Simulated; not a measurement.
## Band-structure calculation of AlNi

System: AlNi (Fm-3m, 2 atoms in the cell).
Method: DFT, LDA, PAW with the program's default frozen-core files, scalar-relativistic, no spin polarisation.

It belongs to a series of runs on one base structure; here: volume scaled by 1, PAW files. Figures and captions count atoms from 1; the log counts them from 0 in places.

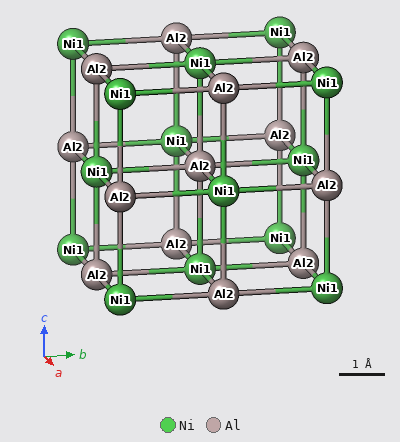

The structure (ball-and-stick view of the cell 4 times as large as that of the calculation, set on its symmetry axes, seen slightly off an axis; atoms are numbered from 1 in the order of the input). Near neighbours in the crystal (not all of them lie inside the picture): Ni has 6 Al at 2.37 Å; Al has 6 Ni at 2.37 Å.

**Input**
```yaml
crystal:
  lattice:
    - [0.0, 2.374654613, 2.374654613]
    - [2.374654613, 0.0, 2.374654613]
    - [2.374654613, 2.374654613, 0.0]
  atoms:
    - { symbol: Ni, position: [0.0, 0.0, 0.0] }
    - { symbol: Al, position: [0.5, 0.5, 0.5] }
kpoints:
  mp_grid: { grid: [15, 15, 15] }
  band_path:
    path:
      - [0.0, 0.0, 0.0]
      - [0.5, 0.0, 0.5]
      - [0.625, 0.25, 0.625]
      - [0.375, 0.375, 0.75]
      - [0.0, 0.0, 0.0]
      - [0.5, 0.5, 0.5]
      - [0.5, 0.25, 0.75]
      - [0.5, 0.0, 0.5]
    npoints: 8
scf:
  occupations: { method: fermi_dirac, width: 0.1 }
hamiltonian:
  xc: lda
  pseudopotentials: { kind: paw }
output:
  forces: true
  stress: true
  eigenvalues: true
  populations: true
  dos: { projected: true, de: 0.2, e_range: [-14, 8] }
```

Hardware: 1 thread of Intel Xeon (Emerald Rapids), 32 GiB of memory available, shared host.

Command:
```bash
dft run input.yaml --threads 1 --pin off --max-ram 2048MiB --backend cpu --events-out ev --progress --plain --runs-dir out
```

**Output**
```
Engine: dft, x86_64-unknown-linux-gnu
Pseudopotentials: kind: paw
Pseudopotential: Ni, paw, valence charge 18, recommended cutoff 420 eV (normal), Ni.paw
Pseudopotential: Al, paw, valence charge 3, recommended cutoff 420 eV (normal), Al.paw
Functional definition: SPW92
  exchange = slater_x
  correlation = pw_c
Crystal: 2 atoms, lattice volume = 26.781 Å³
Basis set: ecut = 420 eV, 531 PW (Γ)
Bands: 15, of which v1, the nominal top of the filled ones, is band 11 counted from 1 (10 counted from 0)
Symmetry: 48 space group operations
Space group: Fm-3m (ITA 225), of the structure as read, at distance tolerance 3.0e-5 Å
k-points: 120 of 3375
Non-local potential: Ni, projectors of the file, l = 0: 3, l = 1: 2, l = 2: 3, l = 3: 1
Non-local potential: Al, projectors of the file, l = 0: 2, l = 1: 2, l = 2: 1
PAW form: soft (Blöchl's): semilocal exchange-correlation on the pseudo side does not see the compensation charge
PAW frozen core: Ni, regenerated for the run's functional, and the local potential with it (the file was generated under x = pbe(κ = 0.804, μ = 0.2195149727645171), c = pbe(β = 0.06672455060314922))
PAW frozen core: Al, regenerated for the run's functional, and the local potential with it (the file was generated under x = pbe(κ = 0.804, μ = 0.2195149727645171), c = pbe(β = 0.06672455060314922))
PAW one-centre angular grid: Ni, 590 points (default); XC on 64 Gauss nodes
PAW one-centre angular grid: Al, 110 points (default); XC on 64 Gauss nodes
Initial density: superposition of atomic densities (neutral atoms: chi_scale 0, normalization atom), corrected by the library's trained network
Initial wavefunctions: pseudopotential atomic-orbital guess
Functional: x = slater, c = lda
SCF iter   1: F=—  HF=-6286.341325 eV  |F-HF|=—  |Δ(HF+E_count)|=         —  Δρ=2.18e-2  dr2=6.12e-2  ethr=1.77e-3  ⟨swp⟩=4.9  Hψ=8473  notcnv=0
preconditioner: auto → none  [metal: Δε(μ)=0.085 eV  Ē_g=8.688 eV  σ=0.100 eV  W_gap=0.21  n_scr=8 (ndim 8)  ℏωp=25.9 eV  f_vac=0.000  D(μ)=0.77/eV (n_scr^D=0)  sad-step TF]
SCF iter   2: F=—  HF=-6286.332988 eV  |F-HF|=—  |Δ(HF+E_count)|=   8.34e-3  Δρ=6.62e-3  dr2=5.35e-3  ethr=2.91e-4  ⟨swp⟩=2.0  Hψ=3216  notcnv=0  defer=19
SCF iter   3: F=—  HF=-6286.332219 eV  |F-HF|=—  |Δ(HF+E_count)|=   7.69e-4  Δρ=1.18e-3  dr2=1.59e-4  ethr=2.55e-5  ⟨swp⟩=1.1  Hψ=1844  notcnv=0  defer=19
SCF iter   4: F=—  HF=-6286.332177 eV  |F-HF|=—  |Δ(HF+E_count)|=   4.20e-5  Δρ=1.42e-4  dr2=4.47e-6  ethr=7.57e-7  ⟨swp⟩=1.6  Hψ=2292  notcnv=0  defer=19
SCF iter   5: F=—  HF=-6286.332171 eV  |F-HF|=—  |Δ(HF+E_count)|=   5.87e-6  Δρ=6.60e-6  dr2=1.45e-8  ethr=2.13e-8  ⟨swp⟩=1.8  Hψ=2306  notcnv=0  defer=19
SCF iter   6: F=-6286.332171 eV  HF=-6286.332171 eV  |F-HF|=3.09e-11  |Δ(HF+E_count)|=   3.82e-9  Δρ=8.82e-7  dr2=1.11e-10  ethr=6.90e-11  ⟨swp⟩=2.7  Hψ=6249  notcnv=0
SCF 1 converged in 6 iterations: F = -6286.332171 eV  dr2 = 1.11e-10
  greatest PAW one-centre occupation: 1.002 electrons in one spin orbital (limit 2), on the Ni atom at site 0 (counted from 0), in its partial waves of l = 1
```

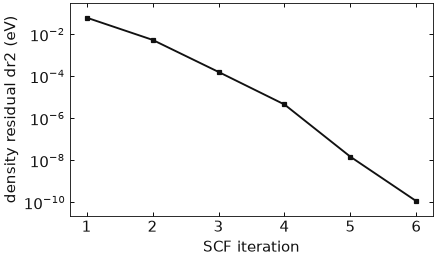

Convergence of the self-consistent field: density residual dr2 against the SCF iteration. The residual falls at every step.

```
NSCF: frozen V_eff on 57 k-points
SCF converged after 6 iterations
Free energy (F): -6286.332171 eV
Harris-Foulkes:  -6286.332171 eV  (|F-HF|=3.09e-11)
Internal energy: -6286.306791 eV  (E = F + TS)
E sigma→0 (E₀):  -6286.319481 eV
Entropy (-TS):   -0.025380 eV (-12.690 meV/atom)
Fermi energy:    11.717708 eV
--- Per-component energies (eV) ---
  E_band       = -374.996276
  E_kinetic    = 312.248356
  E_local      = -4586.484751  (includes V_loc(G=0)·N_el)
  E_nonlocal   = 655.137502
  E_hartree    = 1962.043933
  E_xc         = -124.472087
  E_vxc        = -139.460153  (∫ρ·V_xc dr)
  E_paw        = -2012.328427  (= ΣΔE_a)
  E_vpaw       = -540.524612  (= ΣTr[D̂ρ^β])
  E_aug_tail   = 0.000354  (compensation charges beyond the density's cutoff)
  E_ewald      = -2492.941508
  E_core_change = 0.489837  (= ΣΔE_core)
  E_smearing   = -0.025380  (= −TS)
  E_closure    = -0.000000  (closes the sum)
  Σ components = -6286.332171   (vs F -6286.332171, Δ=0.00e0)
--- Forces (eV/Å), atoms counted from 1 ---
  atom   1  Ni    -0.00000000     0.00000000    -0.00000000
  atom   2  Al     0.00000000    -0.00000000     0.00000000
  max |Σ_I F_I| component: 1.97e-31 eV/Å
--- Stress (GPa, compression-positive) ---
       -0.041092       0.000000       0.000000
        0.000000      -0.041092      -0.000000
        0.000000      -0.000000      -0.041092
  P = ⅓ Tr σ = -0.0411 GPa (-0.411 kbar)
--- Band table (eV; the first three rows and the last of 120) ---
  k-point 0: bands = ["-90.5734", "-51.4284", "-51.4284", "-51.4284", "1.5313", "9.4758", "9.4758", "9.4758", "9.5276", "9.5276", "18.7586", "18.7586", "18.7586", "22.5310", "22.5310"]
  k-point 1: bands = ["-90.5734", "-51.4287", "-51.4284", "-51.4284", "1.6216", "9.4435", "9.4811", "9.4811", "9.5267", "9.5267", "18.0866", "18.7185", "18.7185", "22.1384", "22.6903"]
  k-point 2: bands = ["-90.5733", "-51.4294", "-51.4286", "-51.4286", "1.8911", "9.3453", "9.4271", "9.4271", "9.5952", "9.5952", "16.6119", "18.6242", "18.6242", "21.7925", "23.0429"]
  k-point 119: bands = ["-90.5730", "-51.4327", "-51.4324", "-51.4310", "7.1162", "8.2635", "8.3292", "9.1002", "10.3639", "10.9152", "11.3774", "11.6680", "12.8214", "22.0614", "23.4508"]
--- Löwdin populations: 2 sites ---
  site symbol       q [e]
     0     Ni     17.6616
     1     Al      3.2054
  spilling = 0.006332 (of n_electrons = 21.000000)
```

**File dos.tsv**
```
# E-E_F[eV]	g_bin_mean(E)[states/eV]	N(E)
# format = dft-dos/2
# fermi_ev = 11.717708
# fermi_mp_grid = 15 15 15
# fermi_mp_shift = 0 0 0
# tetrahedron_fermi_ev = 11.735215
# g_bin_mean(E): the states in a bin one row spacing wide, centred on E, divided by that spacing. States that the method places at a single energy (under output.dos.method: tetrahedron, those of a tetrahedron whose four corners have one energy) are counted whole in the row whose bin holds that energy (on the edge of two bins, in the lower row). The sum of g_bin_mean over a run of rows, times the row spacing, is the number of states from half a spacing under the first of them to half a spacing over the last (a plain sum, not the trapezoid rule).
-14.000000	0.000000e0	8.000000e0
-13.800000	0.000000e0	8.000000e0
-13.600000	0.000000e0	8.000000e0
-13.400000	0.000000e0	8.000000e0
-13.200000	0.000000e0	8.000000e0
-13.000000	0.000000e0	8.000000e0
-12.800000	0.000000e0	8.000000e0
-12.600000	0.000000e0	8.000000e0
-12.400000	0.000000e0	8.000000e0
-12.200000	0.000000e0	8.000000e0
-12.000000	0.000000e0	8.000000e0
-11.800000	0.000000e0	8.000000e0
-11.600000	0.000000e0	8.000000e0
-11.400000	0.000000e0	8.000000e0
-11.200000	0.000000e0	8.000000e0
-11.000000	0.000000e0	8.000000e0
-10.800000	0.000000e0	8.000000e0
-10.600000	0.000000e0	8.000000e0
-10.400000	0.000000e0	8.000000e0
-10.200000	7.806109e-3	8.000000e0
-10.000000	7.010569e-2	8.007306e0
-9.800000	1.066404e-1	8.025518e0
-9.600000	1.366304e-1	8.050009e0
-9.400000	1.583016e-1	8.079486e0
-9.200000	1.818218e-1	8.113596e0
-9.000000	1.995860e-1	8.151760e0
-8.800000	2.190784e-1	8.193567e0
-8.600000	2.373415e-1	8.239350e0
-8.400000	2.533534e-1	8.288365e0
-8.200000	2.709874e-1	8.340778e0
-8.000000	2.884702e-1	8.396793e0
-7.800000	3.042999e-1	8.456051e0
-7.600000	3.213377e-1	8.518575e0
-7.400000	3.393593e-1	8.584631e0
-7.200000	3.571909e-1	8.654298e0
-7.000000	3.757860e-1	8.727562e0
-6.800000	3.956592e-1	8.804667e0
-6.600000	4.171372e-1	8.885907e0
-6.400000	4.416814e-1	8.971685e0
-6.200000	4.716768e-1	9.062821e0
-6.000000	5.168320e-1	9.161110e0
-5.800000	5.993723e-1	9.272071e0
-5.600000	6.064706e-1	9.393919e0
-5.400000	7.146204e-1	9.523587e0
-5.200000	7.254584e-1	9.672055e0
-5.000000	8.688827e-1	9.825077e0
-4.800000	7.774010e-1	1.000423e1
-4.600000	3.806575e-1	1.011297e1
-4.400000	4.257283e-1	1.018815e1
-4.200000	5.492654e-1	1.028528e1
-4.000000	7.904390e-1	1.041412e1
-3.800000	1.100591e0	1.060218e1
-3.600000	1.883869e0	1.084606e1
-3.400000	1.707609e0	1.124263e1
-3.200000	3.168834e0	1.172307e1
-3.000000	3.434562e0	1.242832e1
-2.800000	3.258096e0	1.308701e1
-2.600000	4.405700e0	1.375697e1
-2.400000	5.512694e0	1.497547e1
-2.200000	2.661030e0	1.569286e1
-2.000000	2.390281e0	1.616280e1
-1.800000	2.832207e0	1.665531e1
-1.600000	6.082434e0	1.740572e1
-1.400000	5.705467e0	1.889361e1
-1.200000	2.161749e0	1.958540e1
-1.000000	1.060450e0	1.990505e1
-0.800000	1.471024e0	2.013493e1
-0.600000	1.263067e0	2.040600e1
-0.400000	1.144311e0	2.063566e1
-0.200000	8.320497e-1	2.083985e1
0.000000	6.839615e-1	2.098820e1
0.200000	7.478705e-1	2.112152e1
0.400000	8.850489e-1	2.129466e1
0.600000	7.917974e-1	2.146190e1
0.800000	7.861103e-1	2.161608e1
1.000000	7.746628e-1	2.177341e1
1.200000	7.796243e-1	2.192838e1
1.400000	8.213476e-1	2.208721e1
1.600000	9.050546e-1	2.225982e1
1.800000	9.175113e-1	2.244290e1
2.000000	9.404733e-1	2.262973e1
2.200000	9.305910e-1	2.281735e1
2.400000	8.954036e-1	2.300031e1
2.600000	8.571324e-1	2.317562e1
2.800000	8.289303e-1	2.334362e1
3.000000	8.233411e-1	2.350890e1
3.200000	7.962072e-1	2.367118e1
3.400000	7.765219e-1	2.382863e1
3.600000	7.387318e-1	2.398026e1
3.800000	7.121445e-1	2.412486e1
4.000000	6.833829e-1	2.426465e1
4.200000	6.616843e-1	2.439863e1
4.400000	6.405133e-1	2.452934e1
4.600000	6.055917e-1	2.465410e1
4.800000	5.757414e-1	2.477219e1
5.000000	5.450642e-1	2.488419e1
5.200000	5.216987e-1	2.499043e1
5.400000	4.974166e-1	2.509290e1
5.600000	4.568101e-1	2.518847e1
5.800000	4.195556e-1	2.527599e1
6.000000	4.038253e-1	2.535669e1
6.200000	4.648375e-1	2.544214e1
6.400000	5.517599e-1	2.554393e1
6.600000	6.404182e-1	2.566281e1
6.800000	7.508816e-1	2.580108e1
7.000000	9.639274e-1	2.596924e1
7.200000	1.080037e0	2.617975e1
7.400000	1.059947e0	2.639499e1
7.600000	1.026419e0	2.660377e1
7.800000	1.011765e0	2.680646e1
8.000000	1.106449e0	2.701432e1
```

**File populations.tsv**
```
# site	symbol	l	j	q
# orbitals = lowdin
# n_electrons = 21.000000
# spilling = 0.006332
0	Ni	0_3S	-	1.978932
0	Ni	0_4S	-	0.608781
0	Ni	1_3P	-	5.982722
0	Ni	2_3D	-	9.091184
1	Al	0_3S	-	1.102374
1	Al	1_3P	-	2.103031
```

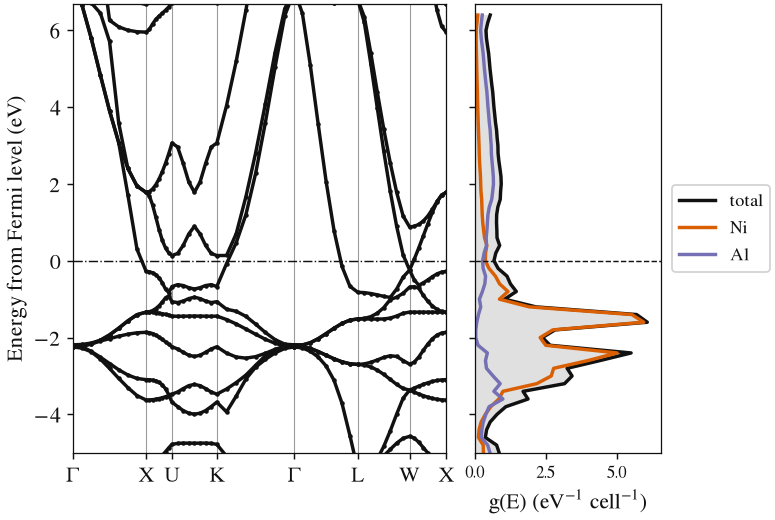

Band structure along Γ–X–U–K–Γ–L–W–X and density of states (projected on Löwdin-orthogonalised atomic shells), with energies from the Fermi level. Bands cross the Fermi level: a metal at this level of theory.

**Key numbers**

- outcome: converged
- space group (tolerance 0.01 Å): Fm-3m (225)
- electrons treated: 21
- free energy: −6286.3322 eV
- Fermi energy: 11.718 eV
- pressure: −0.04 GPa
- electronic character: metal
- largest force (length of the vector): under 0.001 eV/Å
- wall time: 2.4 s
- peak memory: 0.39 GiB

**Notes**

The run has no spin polarisation, so a magnetic state may lie lower.
